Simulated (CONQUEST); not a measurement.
## CuO: 7 runs along one coordinate

System: CuO (P-6m2, 4 atoms in the cell).
Method: Kohn-Sham DFT of a periodic cell, PBEsol, PseudoDojo NC PBEsol, no spin polarisation (CONQUEST 1.3).

The 7 runs differ only in the geometry, by an even scaling of the cell at fixed fractional positions. The structure was built on a prototype by a generator; it need not be a known phase.

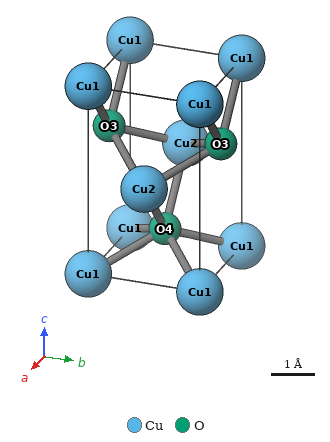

Figure 1. The structure of run 4 (ball-and-stick view of the cell of the calculation, seen at an oblique angle; atoms are numbered from 1 in the order of the input).

### Input of run 4
```
IO.Title CuO
IO.Coordinates coords.dat
IO.FractionalAtomicCoords T
IO.Iprint 2
IO.Iprint_init 1
General.NumberOfSpecies 2
General.PseudopotentialType hamann
AtomMove.TypeOfRun static
AtomMove.FullStress T
Grid.PointsAlongX 32
Grid.PointsAlongY 32
Grid.PointsAlongZ 60
DM.SolutionMethod diagon
Diag.MPMesh T
Diag.GammaCentred T
Diag.MPMeshX 10
Diag.MPMeshY 9
Diag.MPMeshZ 6
Diag.kT 0.00183747
minE.SCTolerance 1e-6
SC.MaxIters 100
IO.AtomChargeOutput T
%block ChemicalSpeciesLabel
1 63.550 Cu
2 16.000 O
%endblock
```

Command:
```bash
OMP_NUM_THREADS=1 Conquest
```

Lattice vectors (Å) and fractional positions of run 4:
```
   2.768113    0.000000    0.000000
   0.000000    2.836325    0.000000
   0.000000    0.000000    4.912659
Cu  0.000000  0.000000  0.000000
Cu  0.000000  0.500000  0.500000
O   0.500000  0.000000  0.666667
O   0.500000  0.500000  0.166667
```

Run 3 has the same physical settings and fractional positions; its lattice vectors (Å) are:
```
   2.749534    0.000000    0.000000
   0.000000    2.817289    0.000000
   0.000000    0.000000    4.879687
```

### Results, with one run withheld

```tsv
run	volume per atom (Å³)	free energy per atom, from the lowest run given (meV)	pressure (GPa)
1	9.064	1.45	3.13
2	9.257	0.00	−1.07
3	9.450	?	?
4	9.643	12.56	−8.59
5	9.836	24.39	−11.02
6	10.028	39.01	−13.37
7	10.221	56.53	−15.63
```

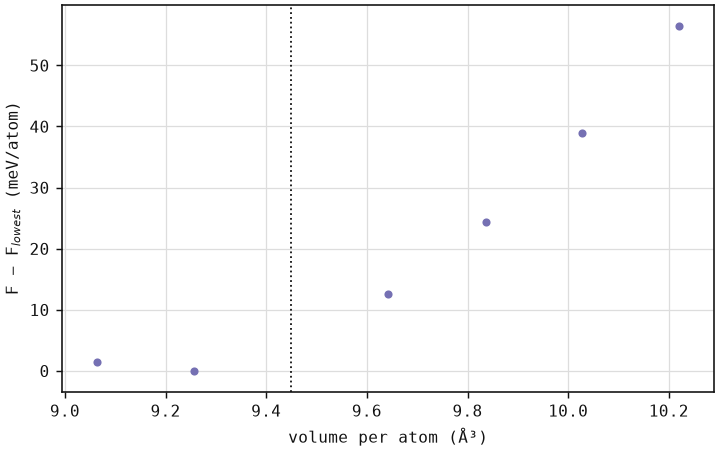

Figure 2. Free energy per atom of the runs given; the dotted line marks run 3.

What should run 3 give?

A cubic polynomial in V^(−2/3) (the Birch–Murnaghan form), fitted to the 6 runs given, misses them by at most 0.17 meV per atom. With x = V^(−2/3) − 0.22046 Å⁻², it reads F = 13.374 − 3603.7 x + 2.2545e+05 x² + 2.1245e+06 x³ (meV per atom). At run 3 it gives 4.09 meV per atom, and the run itself gives 4.07. The slope of the fit gives a pressure −dF/dV of −5.22 GPa there, and the run prints −5.33 GPa. The two needn't agree exactly: the fit is approximate, and the printed stress carries an error of its own. The fit has its minimum at 9.203 Å³ per atom, where V d²F/dV² gives 218 GPa. Cell shape and fractional positions are held, so this is the stiffness under even scaling; the relaxed bulk modulus wasn't computed.

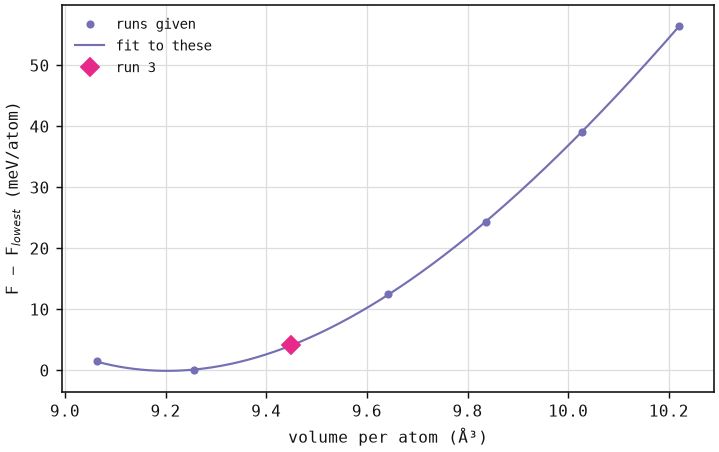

Figure 3. The fit and the withheld run.

### Some lines of the output (run 3)
```
[...]
          DFT Total Energy                 :      -411.723752447446998 Ha
          Free Energy (E-TS)               :      -411.725672823353932 Ha
          DFT Total Energy                 :      -411.723942947674459 Ha
          Free Energy (E-TS)               :      -411.725658531706188 Ha
          DFT Total Energy                 :      -411.723958265062038 Ha
          Free Energy (E-TS)               :      -411.725658110003621 Ha
          DFT Total Energy                 :      -411.723962141273432 Ha
          Free Energy (E-TS)               :      -411.725657915332647 Ha
          DFT Total Energy                 :      -411.723961799323661 Ha
          Free Energy (E-TS)               :      -411.725658059692137 Ha
          DFT Total Energy                 :      -411.723962046306553 Ha
      | Free Energy as E-TS      =      -411.725658059692137 Ha
      |* DFT total energy        =      -411.723962046306553 Ha
    force: Average pressure:     -5.33323693 GPa
```

Notes: The run has no spin polarisation, so a magnetic state may lie lower. With a small basis of atomic orbitals these values can differ much from converged plane-wave results.

Time and hardware: 7 timed runs behind this (PBEsol equation of state) took 96 s to 1.7 min of wall time each (median 97 s), on one thread of AMD EPYC 9R45 (Zen 5). The hosts were shared, so the times are rough.
